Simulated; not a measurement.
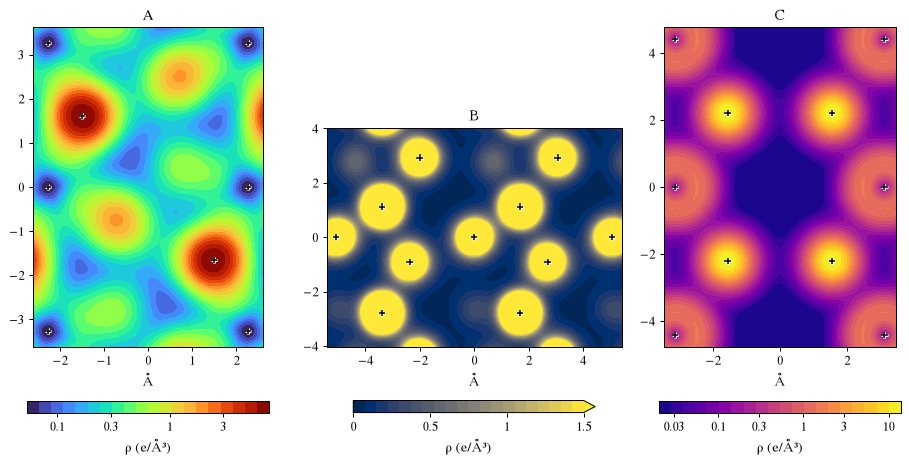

The valence charge density (pseudo) of 3 systems, each on a plane through atoms (crosses mark nuclei in the plane).

The calculation used an electronic-structure code, DFT, PBE, plane waves, PAW.

System 1: ZrO$_{2}$, the (101) plane of the conventional cell. Space group Pca2₁; a structure from a database of computed crystals, not necessarily the ambient phase; started from the polar orthorhombic host prototype, which need not be the ambient phase; computed pressure about 4 GPa in this cell.

```
Zr O
1.0
     5.28662    0.00000    0.00000
     0.00000    5.07264    0.00000
     0.00000    0.00000    5.09807
Zr O
4 8
Direct
  0.03056 0.26647 0.24088
  0.46944 0.26647 0.74088
  0.53056 0.73353 0.24088
  0.96944 0.73353 0.74088
  0.36590 0.06779 0.38248
  0.13410 0.06779 0.88248
  0.72944 0.46363 0.48964
  0.77056 0.46363 0.98964
  0.27056 0.53637 0.98964
  0.22944 0.53637 0.48964
  0.86590 0.93221 0.38248
  0.63410 0.93221 0.88248
```

System 2: SiO$_{2}$, the (110) plane of the conventional cell. Space group Pbcn; a structure from a database of computed crystals, not necessarily the ambient phase; started from the polar orthorhombic host prototype, which need not be the ambient phase.

```xyz
12
Lattice="0.0000 4.1146 0.0000 -5.0815 0.0000 0.0000 0.0000 0.0000 4.5260" Properties=species:S:1:pos:R:3 pbc="T T T"
Si   -3.3128    0.0000    3.3945
Si   -1.7687    0.0000    1.1315
Si   -0.7720    2.0573    3.3945
Si   -4.3095    2.0573    1.1315
O    -1.9432    3.1645    4.1644
O    -3.1383    3.1645    1.9014
O    -0.5976    1.1072    0.3616
O    -4.4839    1.1072    2.6246
O    -1.9432    0.9501    2.6246
O    -3.1383    0.9501    0.3616
O    -4.4839    3.0074    4.1644
O    -0.5976    3.0074    1.9014
```

System 3: BaF$_{2}$, the (110) plane of the conventional cell. Space group Fm-3m; a structure from a database of computed crystals, not necessarily the ambient phase; started from the fluorite host prototype, which need not be the ambient phase.

```cif
data_structure
_symmetry_space_group_name_H-M 'P 1'
_symmetry_Int_Tables_number 1
_cell_length_a 6.2459
_cell_length_b 6.2459
_cell_length_c 6.2459
_cell_angle_alpha 90.000
_cell_angle_beta 90.000
_cell_angle_gamma 90.000
_cell_volume 243.66
loop_
_atom_site_label
_atom_site_type_symbol
_atom_site_fract_x
_atom_site_fract_y
_atom_site_fract_z
_atom_site_occupancy
Ba1 Ba 0.00000 0.00000 0.00000 1
Ba2 Ba 0.50000 0.50000 0.00000 1
Ba3 Ba 0.50000 0.00000 0.50000 1
Ba4 Ba 0.00000 0.50000 0.50000 1
F1 F 0.75000 0.25000 0.25000 1
F2 F 0.25000 0.75000 0.25000 1
F3 F 0.25000 0.25000 0.75000 1
F4 F 0.75000 0.75000 0.75000 1
F5 F 0.25000 0.25000 0.25000 1
F6 F 0.75000 0.75000 0.25000 1
F7 F 0.75000 0.25000 0.75000 1
F8 F 0.25000 0.75000 0.75000 1
```

Question: Which map belongs to which system?

Answer: Panel A is system 2, SiO$_{2}$: the plane holds Si and O. Si–O (1.79 Å): ρ at the midpoint is about 0.9 e/Å³. Panel B is system 1, ZrO$_{2}$: the plane holds Zr and O. Zr–O (2.04 Å): the density is about 0.79 e/Å³ at the midpoint. Panel C is system 3, BaF$_{2}$: the plane holds Ba and F. Ba–F (2.70 Å): the density is about 0.23 e/Å³ at the midpoint, with its minimum of 0.19 e/Å³ about 1.5 Å from Ba.

Wall time of the runs: PBE band structure (12 atoms), 8.8 s on one NVIDIA H100 GPU, with 2 threads; PBE relaxation (2 runs, 3 to 12 atoms), 3.4 to 15 s each on 2 threads, plus one NVIDIA H100 GPU for one of the runs. They ran on 2 threads of AMD EPYC 7R13 (Zen 3), plus one NVIDIA H100 GPU for 2 of the runs. Each time covers all that its run computed. The machines were shared, so the times are rough. The program was a development build.
